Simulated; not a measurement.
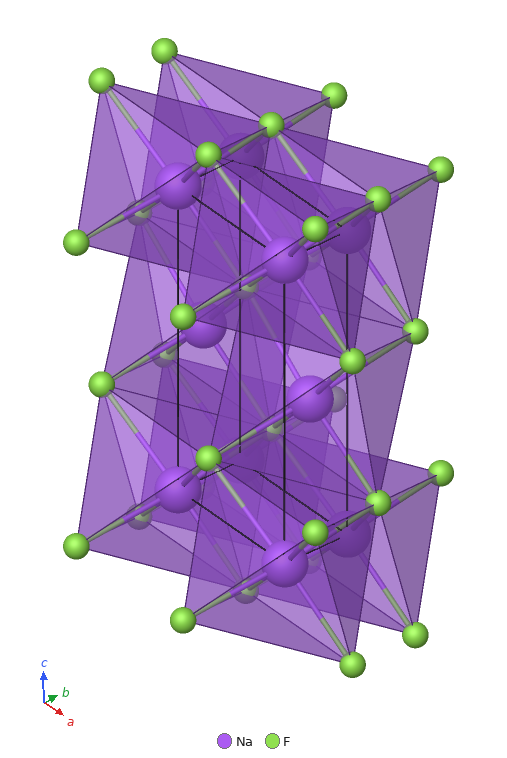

An orthographic polyhedral view of the structure, slightly off an axis. The box is the unit cell; atoms on or close to its faces, edges and corners are drawn wherever they repeat. Some atoms of the next cells are drawn as well. Cell: a = 3.20 Å, b = 3.21 Å, c = 5.51 Å, α = 90.02°, β = 106.60°, γ = 119.62°.

Where the cell comes from: a generated cell, made by putting these elements into a known structure type (the compound may or may not exist in this form), with the atoms shaken. No relaxation was applied. It was run through an electronic-structure code as a DFT input.

**Notes on the structure:**

The solid is NaF. The cell has no symmetry but its translations (space group P1). It is a distorted form of a face-centred cubic structure, space group Fm-3m (No. 225) within 0.45 Å: rock salt (NaCl type). Cell content 2 Na, 2 F; Z = 2. The polyhedra are NaF6 octahedra; they share corners and edges. Each Na atom is coordinated by six F in a distorted octahedral arrangement at about 2.2 to 2.4 Å. F is surrounded by six Na in a distorted octahedral arrangement at about 2.2 to 2.4 Å.

Computational set-up: DFT, PAW plane waves, r2SCAN, a 500 eV plane-wave basis, k-points about 0.34 Å⁻¹ apart, Gaussian smearing of 0.033 eV, no spin polarisation.

**Classify it as metallic or gapped, with the value.**

An insulator at this level, with a gap of 7.63 eV on the k-mesh.

**Predict the Bader charges.**

Na +0.89 e; F -0.89 e.

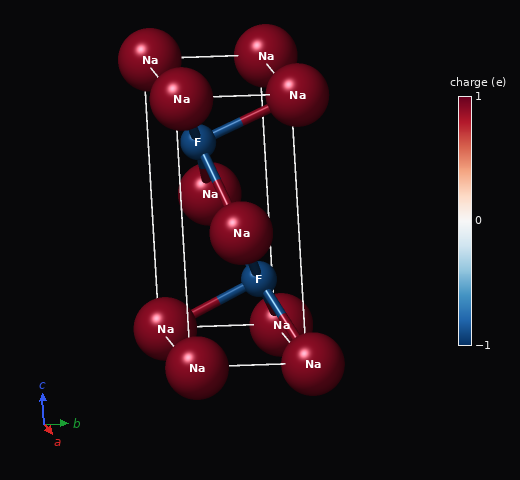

The atoms coloured by those charges. The run's cell of 4 atoms is drawn in a reduced setting, so axes and origin can differ from the first picture.

**Does the calculation find this structure at rest?**

No. The largest force is 0.52 eV/Å, on F. The pressure is 3.1 GPa, so the cell would expand.

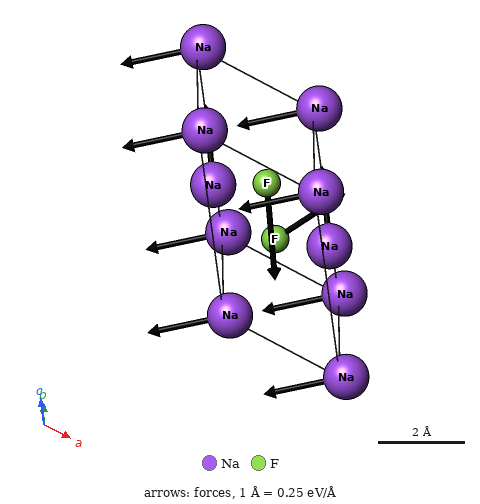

The forces as arrows. The run's cell of 4 atoms is drawn in a reduced setting, so axes and origin can differ from the first picture.

Run time: the run behind this (4 atoms in its input) needed 39 s (wall time) on one thread of Intel Xeon Platinum 8488C (Sapphire Rapids). The command was `dft run input.yaml --threads 1 --pin off --max-ram 2560MiB --backend cpu --events-out ev --progress --plain --runs-dir out`. The host was shared, and the program was a development build.
